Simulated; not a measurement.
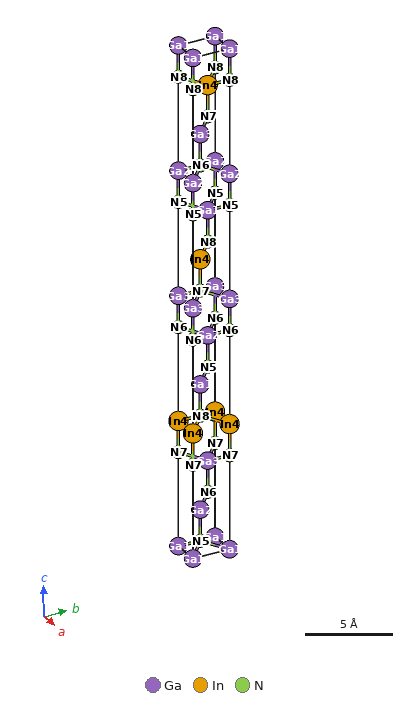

The input geometry (ball-and-stick view of the cell 3 times as large as that of the calculation, set on its symmetry axes, seen slightly off an axis; atoms are numbered from 1 in the order of the input). An atom can appear more than once, as a periodic image. Near neighbours in the periodic cell (some may lie outside the picture): Ga has 4 N at 1.87 Å; In has 4 N at 1.87 Å; N has 4 Ga at 1.87 Å; N has 3 Ga at 1.87 Å and 1 In at 1.87 Å; N has 1 Ga at 1.87 Å and 3 In at 1.87 Å.

## InGa3N4: geometry relaxation (part 1 of 3)

System: InGa3N4 (R3m, 8 atoms in the cell).
Method: DFT, PBE, plane waves, PAW, no spin polarisation.

The structure was built on a prototype by a generator; it need not be a known phase. Figures and captions count atoms from 1; the log counts them from 0 in places.

## What the program printed
```
basis.fft_grid_basis auto: the FFT boxes are laid along the combinations [[1, -1, 0], [0, 1, 0], [0, -1, 1]] of the cell's own vectors, 3.051, 10.121 and 3.051 Å long. The dense box has 24×72×24 points. Along the cell's own vectors, as sized, it would have 72×72×72, 9.00 times as many. Of the 6 symmetry operations that the crystal satisfies within crystal.symmetry.tolerance (time reversal apart; of a slab, those that keep its plane) the dense box along the cell's own vectors carries 6, and the one as laid loses 4 of those. basis.fft_grid_basis: typed keeps the cell's own vectors: state it where this run's energies or levels are differenced outside the engine with another run's, or held beside a run that keeps those vectors. Those combinations have planes normal to reciprocal vector 3, as the cell's own vectors have. Each planar average written beside output.write_density, output.write_potential has a row for each plane of the box: 24. The volumetric files lie along those combinations, not along the cell's own vectors: a cube or XSF file states them, and fields.json those of NumPy files.
Engine: dft, aarch64-unknown-linux-gnu
Pseudopotentials: kind: paw
Pseudopotential: Ga, paw, valence charge 13, recommended cutoff 420 eV (normal), Ga.paw
Pseudopotential: In, paw, valence charge 13, recommended cutoff 420 eV (normal), In.paw
Pseudopotential: N, paw, valence charge 5, recommended cutoff 420 eV (normal), N.paw
Functional definition: PBE
  parameter kappa = 0.804
  parameter beta = 0.06672455060314922
  exchange = pbe_x(kappa = kappa, mu = beta*pi^2/3)
  correlation = pbe_c(beta = beta)
Crystal: 8 atoms, lattice volume = 80.365 Å³
Basis set: ecut = 420 eV, 1575 PW (Γ), FFT grids on a1−a2, a2, −a2+a3, exchange–correlation on 48×144×48 points (8 copies of the dense FFT grid, shifted against one another)
Bands: 44, of which v1, the nominal top of the filled ones, is band 36 counted from 1 (35 counted from 0)
Symmetry: 6 space group operations
Space group: R3m (ITA 160), of the structure as read, at distance tolerance 4.3e-5 Å
k-points: 65 of 512 (time reversal used)
Non-local potential: Ga, projectors of the file, l = 0: 2, l = 1: 2, l = 2: 3, l = 3: 1
Non-local potential: In, projectors of the file, l = 0: 2, l = 1: 2, l = 2: 2, l = 3: 2
Non-local potential: N, projectors of the file, l = 0: 2, l = 1: 2, l = 2: 1
PAW form: soft (Blöchl's): semilocal exchange-correlation on the pseudo side does not see the compensation charge
PAW one-centre angular grid: Ga, 590 points (default); XC on 64 Gauss nodes
PAW one-centre angular grid: In, 590 points (default); XC on 64 Gauss nodes
PAW one-centre angular grid: N, 110 points (default); XC on 64 Gauss nodes
Initial density: superposition of atomic densities (neutral atoms: chi_scale 0, normalization atom), corrected by the library's trained network
Initial wavefunctions: pseudopotential atomic-orbital guess
Functional: x = pbe(κ = 0.804, μ = 0.2195149727645171), c = pbe(β = 0.06672455060314922)
SCF iter   1: F=—  HF=-18480.261615 eV  |F-HF|=—  |Δ(HF+E_count)|=         —  Δρ=2.82e-3  dr2=1.28e-2  ethr=1.77e-3  ⟨swp⟩=6.9  Hψ=12846  notcnv=0  defer=3
preconditioner: auto → Resta (q_TF=auto, 2.679 Å⁻¹)  ε∞=5.0  [insulator: Δε(μ)=1.487 eV  Ē_g=17.537 eV  σ=0.020 eV  W_gap=1.00  n_scr=32 (ndim 8)  ℏωp=35.1 eV  f_vac=0.000  D(μ)=0.00/eV (n_scr^D=0)  ε∞_Penn≈5.0]
SCF iter   2: F=—  HF=-18480.259766 eV  |F-HF|=—  |Δ(HF+E_count)|=   1.85e-3  Δρ=1.22e-3  dr2=2.38e-3  ethr=1.78e-5  ⟨swp⟩=2.1  Hψ=3982  notcnv=0  defer=229
SCF iter   3: F=—  HF=-18480.259527 eV  |F-HF|=—  |Δ(HF+E_count)|=   2.39e-4  Δρ=4.33e-4  dr2=2.92e-4  ethr=3.30e-6  ⟨swp⟩=2.2  Hψ=4007  notcnv=0  defer=229
SCF iter   4: F=—  HF=-18480.259512 eV  |F-HF|=—  |Δ(HF+E_count)|=   1.50e-5  Δρ=1.75e-4  dr2=3.00e-5  ethr=4.05e-7  ⟨swp⟩=2.0  Hψ=4668  notcnv=0  defer=229
SCF iter   5: F=—  HF=-18480.259375 eV  |F-HF|=—  |Δ(HF+E_count)|=   1.37e-4  Δρ=8.29e-5  dr2=4.97e-6  ethr=4.17e-8  ⟨swp⟩=2.0  Hψ=4907  notcnv=0  defer=229
SCF iter   6: F=—  HF=-18480.259373 eV  |F-HF|=—  |Δ(HF+E_count)|=   2.06e-6  Δρ=2.57e-5  dr2=4.23e-7  ethr=6.90e-9  ⟨swp⟩=2.0  Hψ=4906  notcnv=0  defer=229
SCF iter   7: F=-18480.259373 eV  HF=-18480.259373 eV  |F-HF|=1.25e-8  |Δ(HF+E_count)|=   1.57e-7  Δρ=8.14e-6  dr2=4.42e-8  ethr=1.39e-10  ⟨swp⟩=8.3  Hψ=18495  notcnv=0
SCF 1 converged in 7 iterations: F = -18480.259373 eV  dr2 = 4.42e-8
  greatest PAW one-centre occupation: 0.996 electrons in one spin orbital (limit 2), on the Ga atom at site 2 (counted from 0), in its partial waves of l = 2
relax step   1: F+E_penalty+E_count = -18480.25937305 eV  Δ(F+E_penalty+E_count) = +0.000e0 eV  max|allowed force component| = 5.262e0 eV/Å  Δτ_max = 0.0000 Å  P = +69.802 GPa  Ω = 80.365 Å³  (7 SCF iters, dr2 threshold 1.00e-7 eV, accepted)
Crystal: 8 atoms, lattice volume = 92.625 Å³
Basis set: ecut = 420 eV, 1841 PW (Γ), FFT grids on a1−a2, a2, −a2+a3, exchange–correlation on 48×144×48 points (8 copies of the dense FFT grid, shifted against one another)
Initial density: handed on by an earlier stage of this run
Initial wavefunctions: those handed on with the density
iter 1 solved again at ethr=2.06e-3 eV; its pass at ethr=3.10e-3 eV (dr2=1.48e0 eV) is discarded
SCF iter   1: F=—  HF=-18484.575672 eV  |F-HF|=—  |Δ(HF+E_count)|=         —  Δρ=3.90e-2  dr2=1.48e0  ethr=2.06e-3  ⟨swp⟩=1.2  Hψ=16870  notcnv=0
preconditioner: auto → Resta (q_TF=auto, 2.616 Å⁻¹)  ε∞=4.9  [insulator: Δε(μ)=0.472 eV  Ē_g=16.527 eV  σ=0.020 eV  W_gap=1.00  n_scr=32 (ndim 8)  ℏωp=32.7 eV  f_vac=0.013  D(μ)=0.00/eV (n_scr^D=0)  ε∞_Penn≈4.9]
SCF iter   2: F=—  HF=-18484.199100 eV  |F-HF|=—  |Δ(HF+E_count)|=   3.77e-1  Δρ=1.11e-2  dr2=9.33e-2  ethr=2.06e-3  ⟨swp⟩=2.3  Hψ=4270  notcnv=0
SCF iter   3: F=—  HF=-18484.194045 eV  |F-HF|=—  |Δ(HF+E_count)|=   5.05e-3  Δρ=5.32e-3  dr2=1.93e-2  ethr=1.30e-4  ⟨swp⟩=2.6  Hψ=5974  notcnv=0  defer=254
SCF iter   4: F=—  HF=-18484.198127 eV  |F-HF|=—  |Δ(HF+E_count)|=   4.08e-3  Δρ=1.29e-3  dr2=1.85e-3  ethr=2.68e-5  ⟨swp⟩=3.0  Hψ=5196  notcnv=0  defer=254
SCF iter   5: F=—  HF=-18484.198302 eV  |F-HF|=—  |Δ(HF+E_count)|=   1.76e-4  Δρ=6.07e-4  dr2=3.23e-4  ethr=2.57e-6  ⟨swp⟩=2.0  Hψ=5205  notcnv=0  defer=254
SCF iter   6: F=—  HF=-18484.198296 eV  |F-HF|=—  |Δ(HF+E_count)|=   6.31e-6  Δρ=1.87e-4  dr2=4.38e-5  ethr=4.49e-7  ⟨swp⟩=2.0  Hψ=4899  notcnv=0  defer=254
SCF iter   7: F=—  HF=-18484.198326 eV  |F-HF|=—  |Δ(HF+E_count)|=   2.94e-5  Δρ=4.66e-5  dr2=2.14e-6  ethr=6.09e-8  ⟨swp⟩=2.0  Hψ=4872  notcnv=0  defer=254
SCF iter   8: F=-18484.198327 eV  HF=-18484.198327 eV  |F-HF|=1.75e-8  |Δ(HF+E_count)|=   1.31e-6  Δρ=9.50e-6  dr2=8.64e-8  ethr=1.11e-9  ⟨swp⟩=10.0  Hψ=22964  notcnv=0
SCF 2 converged in 8 iterations: F = -18484.198327 eV  dr2 = 8.64e-8
  Residual-converged pass: ⟨swp⟩=1.0  Hψ=3120  notcnv=0  max |occ|·‖R‖ = 7.0e-9 eV (tolerance 1.0e-8 eV)  dr2=8.64e-8  dr2_onsite=3.21e-8  max |Δocc| = 1.1e-20
  greatest PAW one-centre occupation: 0.995 electrons in one spin orbital (limit 2), on the Ga atom at site 2 (counted from 0), in its partial waves of l = 2
relax step   2: F+E_penalty+E_count = -18484.19832685 eV  Δ(F+E_penalty+E_count) = -3.939e0 eV  max|allowed force component| = 1.270e0 eV/Å  Δτ_max = 0.1410 Å  P = +18.951 GPa  Ω = 92.625 Å³  energy of the carried Pulay correction = -4.307e-2 eV  (8 SCF iters, dr2 threshold 8.00e-7 eV, accepted)
Crystal: 8 atoms, lattice volume = 98.454 Å³
Basis set: ecut = 420 eV, 1973 PW (Γ), FFT grids on a1−a2, a2, −a2+a3, exchange–correlation on 48×144×48 points (8 copies of the dense FFT grid, shifted against one another)
iter 1 solved again at ethr=2.83e-4 eV; its pass at ethr=3.10e-3 eV (dr2=2.04e-1 eV) is discarded
SCF iter   1: F=—  HF=-18484.690427 eV  |F-HF|=—  |Δ(HF+E_count)|=         —  Δρ=1.36e-2  dr2=2.04e-1  ethr=2.83e-4  ⟨swp⟩=1.9  Hψ=15808  notcnv=0
preconditioner: auto → Resta (q_TF=auto, 2.590 Å⁻¹)  ε∞=4.9  [insulator: Δε(μ)=0.365 eV  Ē_g=16.053 eV  σ=0.020 eV  W_gap=1.00  n_scr=32 (ndim 8)  ℏωp=31.8 eV  f_vac=0.006  D(μ)=0.00/eV (n_scr^D=0)  ε∞_Penn≈4.9]
SCF iter   2: F=—  HF=-18484.645428 eV  |F-HF|=—  |Δ(HF+E_count)|=   4.50e-2  Δρ=5.49e-3  dr2=3.84e-2  ethr=2.83e-4  ⟨swp⟩=2.0  Hψ=3852  notcnv=0
SCF iter   3: F=—  HF=-18484.639231 eV  |F-HF|=—  |Δ(HF+E_count)|=   6.20e-3  Δρ=1.36e-3  dr2=1.25e-3  ethr=5.34e-5  ⟨swp⟩=2.7  Hψ=5417  notcnv=0
SCF iter   4: F=—  HF=-18484.639660 eV  |F-HF|=—  |Δ(HF+E_count)|=   4.29e-4  Δρ=6.41e-4  dr2=3.41e-4  ethr=1.73e-6  ⟨swp⟩=2.0  Hψ=5600  notcnv=0
SCF iter   5: F=—  HF=-18484.639590 eV  |F-HF|=—  |Δ(HF+E_count)|=   6.97e-5  Δρ=2.37e-4  dr2=4.83e-5  ethr=4.74e-7  ⟨swp⟩=2.0  Hψ=5143  notcnv=0
SCF iter   6: F=—  HF=-18484.639598 eV  |F-HF|=—  |Δ(HF+E_count)|=   7.54e-6  Δρ=8.48e-5  dr2=6.11e-6  ethr=6.71e-8  ⟨swp⟩=2.0  Hψ=5200  notcnv=0
SCF iter   7: F=-18484.639598 eV  HF=-18484.639598 eV  |F-HF|=3.38e-7  |Δ(HF+E_count)|=   2.95e-7  Δρ=2.63e-5  dr2=6.13e-7  ethr=1.11e-9  ⟨swp⟩=10.0  Hψ=24866  notcnv=0
SCF 3 converged in 7 iterations: F = -18484.639598 eV  dr2 = 6.13e-7
  Residual-converged pass: ⟨swp⟩=1.0  Hψ=3123  notcnv=0  max |occ|·‖R‖ = 7.1e-9 eV (tolerance 1.0e-8 eV)  dr2=6.13e-7  dr2_onsite=6.52e-8  max |Δocc| = 7.5e-15
relax step   3: F+E_penalty+E_count = -18484.63959796 eV  Δ(F+E_penalty+E_count) = -4.413e-1 eV  max|allowed force component| = 3.044e-1 eV/Å  Δτ_max = 0.0353 Å  P = +4.797 GPa  Ω = 98.454 Å³  energy of the carried Pulay correction = -6.149e-2 eV  (7 SCF iters, dr2 threshold 8.00e-7 eV, accepted)
Crystal: 8 atoms, lattice volume = 100.690 Å³
Basis set: ecut = 420 eV, 1999 PW (Γ), FFT grids on a1−a2, a2, −a2+a3, exchange–correlation on 48×144×48 points (8 copies of the dense FFT grid, shifted against one another)
iter 1 solved again at ethr=2.98e-5 eV; its pass at ethr=3.10e-3 eV (dr2=2.15e-2 eV) is discarded
SCF iter   1: F=—  HF=-18484.683454 eV  |F-HF|=—  |Δ(HF+E_count)|=         —  Δρ=4.41e-3  dr2=2.17e-2  ethr=2.98e-5  ⟨swp⟩=3.0  Hψ=15149  notcnv=0
preconditioner: auto → Resta (q_TF=auto, 2.580 Å⁻¹)  ε∞=4.9  [insulator: Δε(μ)=0.444 eV  Ē_g=15.908 eV  σ=0.020 eV  W_gap=1.00  n_scr=32 (ndim 8)  ℏωp=31.4 eV  f_vac=0.004  D(μ)=0.00/eV (n_scr^D=0)  ε∞_Penn≈4.9]
SCF iter   2: F=—  HF=-18484.678642 eV  |F-HF|=—  |Δ(HF+E_count)|=   4.81e-3  Δρ=1.86e-3  dr2=4.49e-3  ethr=2.98e-5  ⟨swp⟩=2.0  Hψ=3865  notcnv=0
SCF iter   3: F=—  HF=-18484.677984 eV  |F-HF|=—  |Δ(HF+E_count)|=   6.58e-4  Δρ=4.92e-4  dr2=1.79e-4  ethr=6.23e-6  ⟨swp⟩=2.0  Hψ=5482  notcnv=0
SCF iter   4: F=—  HF=-18484.677979 eV  |F-HF|=—  |Δ(HF+E_count)|=   4.83e-6  Δρ=2.20e-4  dr2=4.94e-5  ethr=2.49e-7  ⟨swp⟩=2.0  Hψ=5146  notcnv=0
SCF iter   5: F=—  HF=-18484.677981 eV  |F-HF|=—  |Δ(HF+E_count)|=   1.90e-6  Δρ=8.46e-5  dr2=9.89e-6  ethr=6.86e-8  ⟨swp⟩=2.0  Hψ=4820  notcnv=0
SCF iter   6: F=-18484.677982 eV  HF=-18484.677982 eV  |F-HF|=1.37e-7  |Δ(HF+E_count)|=   9.88e-7  Δρ=1.65e-5  dr2=3.23e-7  ethr=1.11e-9  ⟨swp⟩=8.4  Hψ=23411  notcnv=0
SCF 4 converged in 6 iterations: F = -18484.677982 eV  dr2 = 3.23e-7
relax step   4: F+E_penalty+E_count = -18484.67798226 eV  Δ(F+E_penalty+E_count) = -3.838e-2 eV  max|allowed force component| = 1.751e-1 eV/Å  Δτ_max = 0.0117 Å  P = +0.570 GPa  Ω = 100.690 Å³  energy of the carried Pulay correction = -6.824e-2 eV  (6 SCF iters, dr2 threshold 8.00e-7 eV, accepted)
Crystal: 8 atoms, lattice volume = 101.046 Å³
Basis set: ecut = 420 eV, 2011 PW (Γ), FFT grids on a1−a2, a2, −a2+a3, exchange–correlation on 48×144×48 points (8 copies of the dense FFT grid, shifted against one another)
iter 1 solved again at ethr=1.09e-6 eV; its pass at ethr=3.10e-3 eV (dr2=7.82e-4 eV) is discarded
SCF iter   1: F=—  HF=-18484.678871 eV  |F-HF|=—  |Δ(HF+E_count)|=         —  Δρ=9.30e-4  dr2=7.77e-4  ethr=1.09e-6  ⟨swp⟩=2.6  Hψ=13206  notcnv=0
preconditioner: auto → Resta (q_TF=auto, 2.578 Å⁻¹)  ε∞=4.9  [insulator: Δε(μ)=0.491 eV  Ē_g=15.889 eV  σ=0.020 eV  W_gap=1.00  n_scr=32 (ndim 8)  ℏωp=31.3 eV  f_vac=0.003  D(μ)=0.00/eV (n_scr^D=0)  ε∞_Penn≈4.9]
SCF iter   2: F=—  HF=-18484.678670 eV  |F-HF|=—  |Δ(HF+E_count)|=   2.01e-4  Δρ=4.14e-4  dr2=1.78e-4  ethr=1.08e-6  ⟨swp⟩=2.8  Hψ=5107  notcnv=0
SCF iter   3: F=—  HF=-18484.678636 eV  |F-HF|=—  |Δ(HF+E_count)|=   3.47e-5  Δρ=7.81e-5  dr2=1.27e-5  ethr=2.47e-7  ⟨swp⟩=2.2  Hψ=4066  notcnv=0
SCF iter   4: F=—  HF=-18484.678636 eV  |F-HF|=—  |Δ(HF+E_count)|=   9.35e-7  Δρ=4.67e-5  dr2=2.17e-6  ethr=1.76e-8  ⟨swp⟩=2.1  Hψ=5163  notcnv=0
iter 5 did not close the SCF: its close was put off for the readings that it lacked (scf_convergence_deferred on its scf_iter line)
SCF iter   5: F=-18484.678635 eV  HF=-18484.678635 eV  |F-HF|=1.33e-7  |Δ(HF+E_count)|=   1.61e-6  Δρ=1.36e-5  dr2=3.11e-7  ethr=3.02e-9  ⟨swp⟩=2.0  Hψ=5261  notcnv=0
SCF iter   6: F=-18484.678635 eV  HF=-18484.678635 eV  |F-HF|=1.77e-9  |Δ(HF+E_count)|=   3.25e-8  Δρ=4.39e-6  dr2=2.01e-8  ethr=4.32e-10  ⟨swp⟩=7.4  Hψ=21842  notcnv=0
SCF 5 converged in 6 iterations: F = -18484.678635 eV  dr2 = 2.01e-8
  greatest PAW one-centre occupation: 0.995 electrons in one spin orbital (limit 2), on the Ga atom at site 0 (counted from 0), in its partial waves of l = 2
relax step   5: F+E_penalty+E_count = -18484.67863492 eV  Δ(F+E_penalty+E_count) = -6.527e-4 eV  max|allowed force component| = 4.678e-2 eV/Å  Δτ_max = 0.0051 Å  P = -0.034 GPa  Ω = 101.046 Å³  energy of the carried Pulay correction = -6.930e-2 eV  (6 SCF iters, dr2 threshold 8.00e-7 eV, accepted)
Crystal: 8 atoms, lattice volume = 101.030 Å³
iter 1 solved again at ethr=4.99e-8 eV; its pass at ethr=3.10e-3 eV (dr2=3.60e-5 eV) is discarded
SCF iter   1: F=—  HF=-18484.678832 eV  |F-HF|=—  |Δ(HF+E_count)|=         —  Δρ=1.82e-4  dr2=3.88e-5  ethr=4.99e-8  ⟨swp⟩=2.3  Hψ=13361  notcnv=0
preconditioner: auto → Resta (q_TF=auto, 2.579 Å⁻¹)  ε∞=4.9  [insulator: Δε(μ)=0.512 eV  Ē_g=15.891 eV  σ=0.020 eV  W_gap=1.00  n_scr=32 (ndim 8)  ℏωp=31.3 eV  f_vac=0.002  D(μ)=0.00/eV (n_scr^D=0)  ε∞_Penn≈4.9]
SCF iter   2: F=—  HF=-18484.678789 eV  |F-HF|=—  |Δ(HF+E_count)|=   4.23e-5  Δρ=8.69e-5  dr2=1.01e-5  ethr=4.99e-8  ⟨swp⟩=2.2  Hψ=4680  notcnv=0
SCF iter   3: F=—  HF=-18484.678788 eV  |F-HF|=—  |Δ(HF+E_count)|=   1.68e-6  Δρ=1.55e-5  dr2=4.41e-7  ethr=1.40e-8  ⟨swp⟩=2.4  Hψ=5045  notcnv=0
iter 4 did not close the SCF: its close was put off for the readings that it lacked (scf_convergence_deferred on its scf_iter line)
SCF iter   4: F=-18484.678787 eV  HF=-18484.678788 eV  |F-HF|=1.19e-7  |Δ(HF+E_count)|=   7.21e-8  Δρ=8.60e-6  dr2=9.76e-8  ethr=6.13e-10  ⟨swp⟩=2.0  Hψ=5141  notcnv=0
iter 5 did not close the SCF: its close was put off for the readings that it lacked (scf_convergence_deferred on its scf_iter line)
SCF iter   5: F=-18484.678788 eV  HF=-18484.678788 eV  |F-HF|=5.13e-9  |Δ(HF+E_count)|=   3.63e-8  Δρ=2.72e-6  dr2=1.42e-8  ethr=1.36e-10  ⟨swp⟩=2.0  Hψ=5088  notcnv=0
SCF iter   6: F=-18484.678788 eV  HF=-18484.678788 eV  |F-HF|=4.37e-11  |Δ(HF+E_count)|=  5.09e-10  Δρ=8.20e-7  dr2=6.11e-10  ethr=1.97e-11  ⟨swp⟩=6.0  Hψ=18635  notcnv=0
SCF 6 converged in 6 iterations: F = -18484.678788 eV  dr2 = 6.11e-10
relax step   6: F+E_penalty+E_count = -18484.67878751 eV  Δ(F+E_penalty+E_count) = -1.526e-4 eV  max|allowed force component| = 8.746e-3 eV/Å  Δτ_max = 0.0027 Å  P = +0.010 GPa  Ω = 101.030 Å³  energy of the carried Pulay correction = -6.925e-2 eV  (6 SCF iters, dr2 threshold 1.37e-7 eV, accepted)
Crystal: 8 atoms, lattice volume = 101.033 Å³
iter 1 solved again at ethr=1.74e-9 eV; its pass at ethr=3.10e-3 eV (dr2=1.25e-6 eV) is discarded
```

The PBE relaxation behind this (8 atoms in its input) needed 88 s on 4 threads of Arm Neoverse V1, with a peak memory of 0.56 GiB. Command: `dft run input.yaml --threads 4 --pin off --max-ram 6451MiB --backend cpu --events-out ev --progress --plain --runs-dir out`. The host was shared, so the time is rough. The program was a development build.
